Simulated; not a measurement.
# ZrZnF6: what the fields show

Input file:

```
crystal:
  lattice:
    - [3.88740202, 0.0, 0.0]
    - [0.0, 3.88740202, 0.0]
    - [0.0, 0.0, 8.65504413]
  atoms:
    - { symbol: Zr, position: [0.5, 0.5, 0.5] }
    - { symbol: F, position: [0.5, 0.5, 0.0] }
    - { symbol: F, position: [0.0, 0.0, 0.5] }
    - { symbol: F, position: [0.0, 0.5, 0.25109726] }
    - { symbol: F, position: [0.5, 0.0, 0.74890274] }
    - { symbol: F, position: [0.5, 0.0, 0.25109726] }
    - { symbol: F, position: [0.0, 0.5, 0.74890274] }
    - { symbol: Zn, position: [0.0, 0.0, 0.0] }
kpoints:
  mp_grid: { grid: [6, 6, 4] }
hamiltonian:
  xc: pbesol
scf:
  occupations: { method: fermi_dirac, width: 0.03 }
relax:
  f_tol: 0.01
  cell: {}
  max_steps: 120
output:
  write_density: true
  write_potential: true
  elf: true
  volumetric_format: npy
```

Launched as:

```sh
dft run input.yaml --threads 4 --pin off --max-ram 4608MiB --backend cpu --events-out ev --progress --plain --runs-dir out
```

Below, planes, directions and counts refer to the conventional cell (a = 3.42 Å, b = 3.42 Å, c = 6.45 Å, α = 90.00°, β = 90.00°, γ = 90.00°).

The fields are those of the run's last geometry, not of the input's.

Space group P4/mmm; a cell that goes back to a database of computed crystals (as listed there, or changed since), not necessarily the ambient phase; started from the TaNbAl6-123 prototype, which need not be the ambient phase.

These are results of DFT, PBEsol, plane waves, PAW, not measurements.

Core electrons are frozen (PAW), and the valence fields are smoothed inside the atomic spheres.

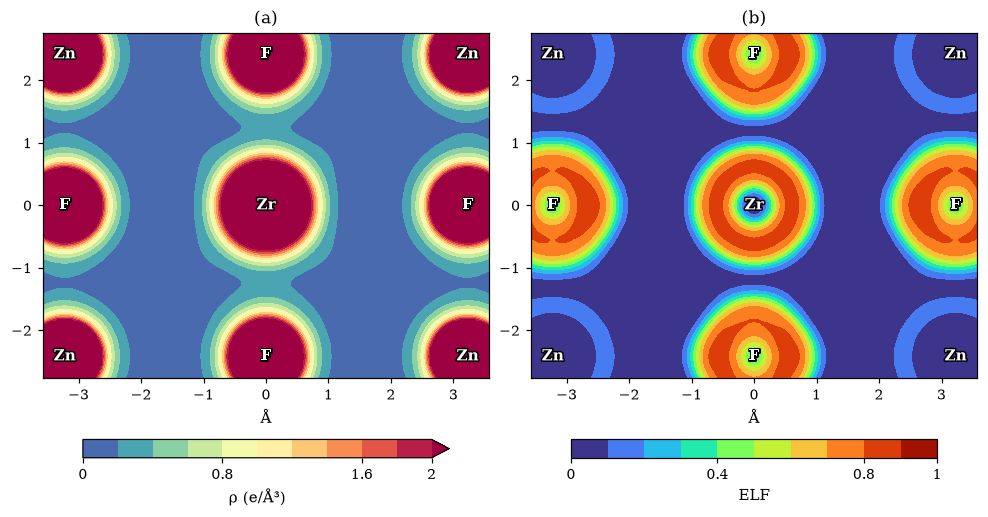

Figure 1. (a) valence pseudo-density; (b) electron localisation function on the (11̄0) plane of the conventional cell.

What do the fields say about this system?

Answer.
- Atoms in the plane: Zr, F and Zn.
- Zn–F (2.42 Å): the density is about 0.19 e/Å³ at the midpoint; the ELF is about 0.10 at the midpoint; no shared electron pair shows on this line.
- Zr–F (2.42 Å): ρ is about 0.26 e/Å³ halfway; the ELF is about 0.05 at the midpoint: no shared electron pair shows on this line.
- Between the atoms the lowest density in this plane is 0.04 e/Å³.
- The features right at Zr lie inside the PAW spheres, where the map follows smoothed inner orbitals and isn't to be read closely.

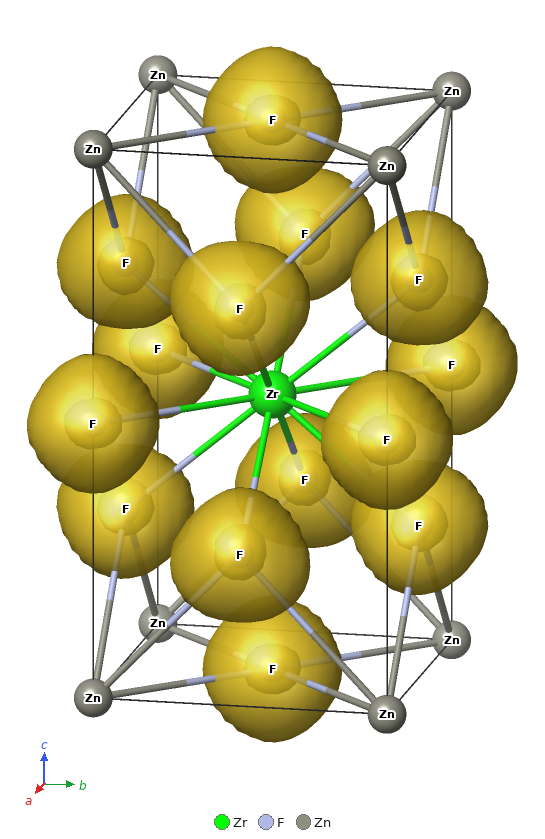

Figure 2. Isosurface of the electron localisation function at 0.7 (yellow), seen slightly off an axis. Only the valence region is drawn (cores and ρ < 0.01 e/Å³ removed). Sticks mark near contacts.

Where are the electrons localised?

Answer. At this value the surface marks out six regions wrapped around F (the valence shell of each), counted in one cell of 8 atoms. Regions shared between cells count once.


Zr–F (2.24 Å): the ELF peaks at about 0.80 in the valence shell of F, 0.6 Å from its nucleus, and drops to about 0.15 between the two atoms: no shared electron pair shows on this line.

Does the calculation give a band gap?

Answer. It is gapped, with a Kohn–Sham gap of 2.4 eV at the computed k-points, an upper bound to the gap of this method.

Timing: the PBEsol relaxation behind this (8 atoms in its input) took 1.8 min of wall time on 4 threads of Intel Xeon at 2.5 GHz (Skylake/Cascade Lake), with a peak memory of 0.59 GiB. The host was shared, so the time is rough. The program was a development build.
